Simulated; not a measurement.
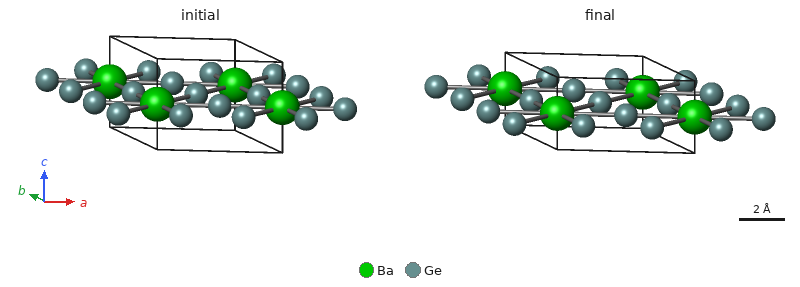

The structure of crystalline BaGe₃ (a generated structure, set up in P6/mmm) (coarse preliminary run) before (left) and after (right) a relaxation, at one scale.

The picture is a ball-and-stick view of the cell of the calculation, seen slightly off an axis.

Level of theory: DFT PBE, scalar-relativistic, plane waves, PAW. (plane-wave cutoff 420 eV; k-point mesh 6 × 6 × 4; occupations gaussian; smearing width 0.1 eV; no spin polarisation; cell and atoms relaxed; force threshold 0.04 eV/Å; at most 70 steps)

Summarise the run.

Answer. The energy falls by 436 meV per atom in 7 accepted moves (8 points after the start). All forces vanish by symmetry, so only the cell relaxes. Pressure: 11.25 GPa at the start and 0.22 GPa at the end. At 1 point the geometry stayed and the basis and grid were re-selected for the new cell (energy shift of 1.7 meV per atom at most each time). The atoms keep their places relative to the cell (all moves are under 0.005 Å). The volume changes by −3.8 %, with a = b 5.649 → 6.208 Å (+9.9 %), c 4.132 → 3.294 Å (−20.3 %). Some distances before and after: Ba–Ba 4.132 → 3.294 Å, Ba–Ge 2.825 → 3.104 Å. The space group stays P6/mmm (No. 191). Cost: 25 s on 1 thread of Intel(R) Xeon(R) 6975P-C (Granite Rapids), with other jobs on the host, peak memory 0.45 GiB.

Limits of the set-up: the k-point mesh may be coarse for a cell with partly filled bands.
